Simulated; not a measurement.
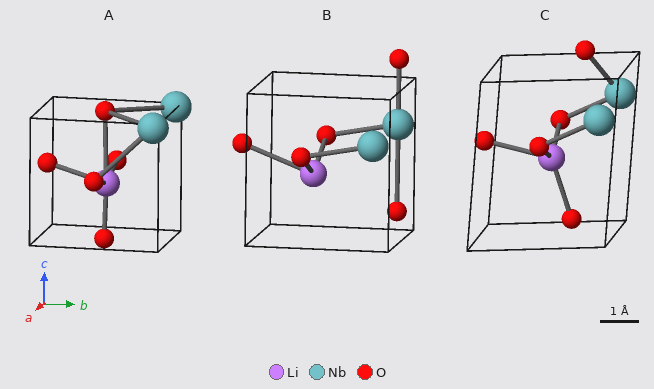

3 geometries from one relaxation of crystalline LiNbO$_{3}$ (built on the cubic perovskite type) (coarse preliminary run), in shuffled order. Style: ball-and-stick. Shown: the cell of the calculation, slightly off an axis.

Level of theory: DFT r2SCAN, scalar-relativistic, plane waves, PAW. Settings: plane-wave cutoff 500 eV; k-point mesh 8 × 8 × 8; occupations gaussian; smearing width 0.1 eV; no spin polarisation; cell and atoms relaxed; force threshold 0.015 eV/Å; at most 120 steps.

Q: Order the frames from highest to lowest energy.

A: A, C, B. They are steps 0, 8, 26, at +1464 meV per atom, +342 meV per atom relative to the last. The energy falls by 1464 meV per atom in 24 accepted moves (26 points after the start). The largest force component goes from 4.2 to 0.01 eV/Å. Pressure: 3.87 GPa at the start and −0.05 GPa at the end. At 2 points the geometry stayed and the basis and grid were re-selected for the new cell (energy shift of 16.9 meV per atom at most each time). The atom that moves furthest relative to the cell is an O atom (2.29 Å along [−3 3 1]). Largest moves by element: O 2.29 Å, Nb 1.18 Å, Li 0.53 Å. The drawn cell changes as follows: a 3.390 → 3.896 Å (+14.9 %), b 3.492 → 3.896 Å (+11.6 %), c 3.449 → 4.137 Å (+19.9 %), α 91.2° → 90.0°, β 92.2° → 90.0°, γ 90.8° → 90.0°; the volume changes by +54.0 %. Among the contacts that change: Nb–O 2.561 → 5.790 Å, Li–O 1.940 → 3.998 Å, Nb–O 2.357 → 4.283 Å, Nb–O 2.485 → 4.283 Å. New near contacts form, among them: Nb–O (4.12 → 2.36 Å). Near contacts open, among them: Li–O (1.51 → 3.02 Å), Li–O (1.94 → 4.00 Å), Nb–O (2.36 → 4.28 Å), Nb–O (2.49 → 4.28 Å). Among the angles between lasting bonds that change: Nb–O–Nb 97.4° → 158.1°, O–Nb–O 97.4° → 158.1°, O–Nb–O 99.3° → 158.1°. The space group (tolerance 0.01 Å) goes from P1 (No. 1) to P4mm (No. 99). The run took 18 min on 1 thread of Intel(R) Xeon(R) Platinum 8488C (Sapphire Rapids), on a shared host, peak memory 0.88 GiB.
